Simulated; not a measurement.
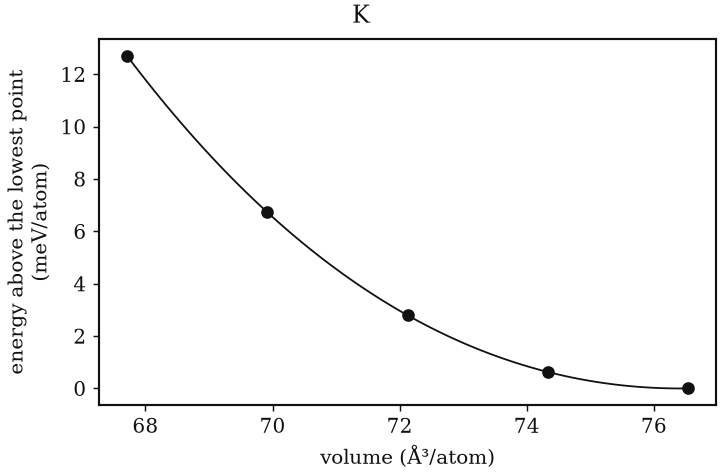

The picture above shows the energy above the lowest point against volume for K, space group Im-3m (No. 229) (one of a set of cubic test structures, which need not be the stable phase).

Calculation (development build): equation of state of a cubic crystal from periodic Kohn-Sham density functional theory without spin, third-order Birch-Murnaghan fit to the free energies; pressure corrected for the finite basis. Level: HSE06.

- structure type: bcc
- atoms in cell: 1
- space group number: 229
- lattice centring: body-centred primitive
- k mesh: 6×6×6
- occupation method: Fermi–Dirac
- occupation width: 0.1 eV
- wave cutoff: 420 eV
- datasets: soft-1 PAW
- density tolerance: 1e-10 eV
- bands: 9
- density cutoff ratio: 4
- search for lower states: default
- exchange singularity: regularized

From this curve and the settings, what does the calculation give for the pressure at the same points?

The pressure falls from 0.52 GPa at volume 67.71 Å³/atom to −0.01 GPa at 76.54 Å³/atom, and changes sign near 76.3 Å³/atom.

```tsv
volume (Å³/atom)	pressure (GPa)
67.71	0.52
69.92	0.36
72.13	0.22
74.33	0.10
76.54	-0.01
```

Keep in mind: modest k-mesh, values are not fully converged in k.
